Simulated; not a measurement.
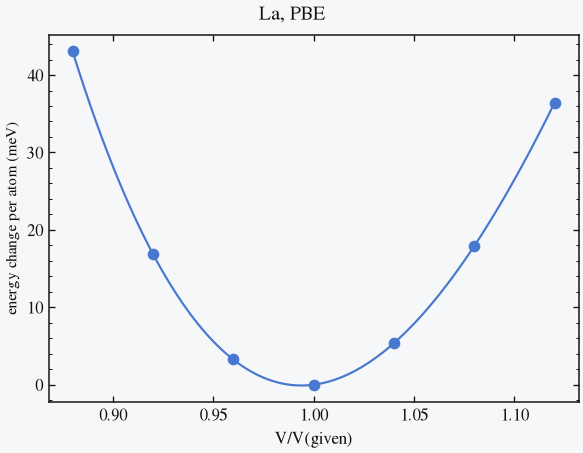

Plotted: energy change per atom against V/V(given) for La, space group Pm-3m (No. 221).

Starting cell:
```yaml
crystal:
  lattice:
    - [3.32687, 0.00000, 0.00000]
    - [0.00000, 3.32687, 0.00000]
    - [0.00000, 0.00000, 3.32687]
  atoms:
    - { symbol: La, position: [0.00000, 0.00000, 0.00000] }
```

Method: plane-wave DFT, scalar-relativistic PAW made under PBE with cores redone for the functional, no dispersion; the given relaxed cell is scaled uniformly, energy at zero smearing counts from the unscaled cell, pressure at the given Fermi-Dirac smearing is positive in compression. Level: PBE, no spin polarisation.

wave cutoff 420 eV; smearing width 0.1 eV; k mesh 16×16×16.

V(given) is 36.82 Å³/atom.

From this curve and the settings, what does the calculation give for the pressure at the same points?

The pressure falls from 3.75 GPa at V/V(given) 0.88 to −2.15 GPa at 1.12, and changes sign near 1.00.

| V/V(given) | pressure (GPa) |
| --- | --- |
| 0.88 | 3.75 |
| 0.92 | 2.26 |
| 0.96 | 1.02 |
| 1.00 | 0.00 |
| 1.04 | −0.85 |
| 1.08 | −1.56 |
| 1.12 | −2.15 |

Time and hardware: 7 timed runs behind this (PBE equation of state) took 4.9 to 6.5 s of wall time each (median 5.7 s), on one thread (processor not recorded). The program was a development build.
